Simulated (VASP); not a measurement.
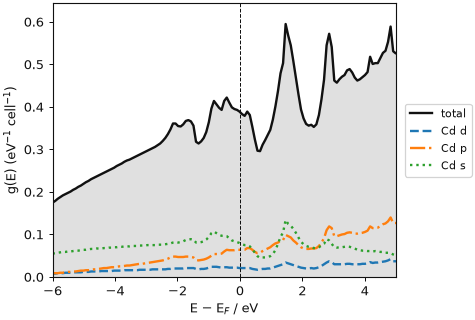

Density of states. Energies are counted from the Fermi level. The partial curves are projected inside the PAW spheres; the rest of the total lies in parts that aren't drawn and between the spheres.

This input was run:

POSCAR:
```
Cd
1.0
    0.0000000000      2.3133670000      2.3133670000
    2.3133670000      0.0000000000      2.3133670000
    2.3133670000      2.3133670000      0.0000000000
Cd
1
Direct
    0.0000000000      0.0000000000      0.0000000000
```

INCAR.step1:
```
SYSTEM = Cd
ALGO     = Normal         ! electronic algorithm
EDIFF    = 1E-7           ! SCF threshold, eV
ENCUT    = 520            ! plane-wave cutoff, eV
GGA      = PE             ! functional
ISIF     = 2              ! what is computed and relaxed
ISMEAR   = 1              ! smearing method
LASPH    = .TRUE.         ! aspherical terms in the spheres
LCHARG   = .TRUE.         ! write CHGCAR
LREAL    = .FALSE.        ! projectors in reciprocal space
LWAVE    = .FALSE.        ! write WAVECAR
NBANDS   = 12             ! bands
NELM     = 60             ! most SCF steps
PREC     = Accurate       ! precision mode
SIGMA    = 0.1094         ! smearing width, eV
```

KPOINTS.step1:
```
k-points
0
G
  9 9 9
  0 0 0
```

INCAR.step2:
```
SYSTEM = Cd
ALGO     = Normal         ! electronic algorithm
EDIFF    = 1E-7           ! SCF threshold, eV
ENCUT    = 520            ! plane-wave cutoff, eV
GGA      = PE             ! functional
ICHARG   = 11             ! starting density
ISIF     = 2              ! what is computed and relaxed
ISMEAR   = -5             ! smearing method
LASPH    = .TRUE.         ! aspherical terms in the spheres
LCHARG   = .FALSE.        ! write CHGCAR
LORBIT   = 11             ! projections on sites
LREAL    = .FALSE.        ! projectors in reciprocal space
LWAVE    = .FALSE.        ! write WAVECAR
NEDOS    = 2001           ! points of the DOS
NELM     = 60             ! most SCF steps
PREC     = Accurate       ! precision mode
SIGMA    = 0.1094         ! smearing width, eV
```

KPOINTS.step2:
```
k-points
0
G
  14 14 14
  0 0 0
```

System: fcc Cd, space group Fm-3m (No. 225), 1 atom in the primitive cell.

Computed with VASP 6.6.1: PBE, VASP PAW PBE potentials, release 64 (Cd), no spin polarisation, no spin-orbit coupling, 9×9×9 k mesh in the self-consistent step, 520 eV cutoff, Methfessel-Paxton smearing of 0.11 eV.

**Metal or insulator, and how many states lie at the Fermi level?**

It is a metal. The density of states at the Fermi level is about 0.39 per eV and cell (mean within 0.25 eV).

The density of states was taken on a 14×14×14 mesh. The cell was built by a generator and needn't be a form met in nature. The cell was built from a pattern and not relaxed, so its bond lengths can be off.

Run time: the VASP run behind this needed 9.6 s of wall time on one MPI rank of Intel Xeon Platinum 8488C (Sapphire Rapids). Launch command: `mpirun -np 1 vasp_std > vasp.out`. The host was shared with other jobs, which can slow a run.
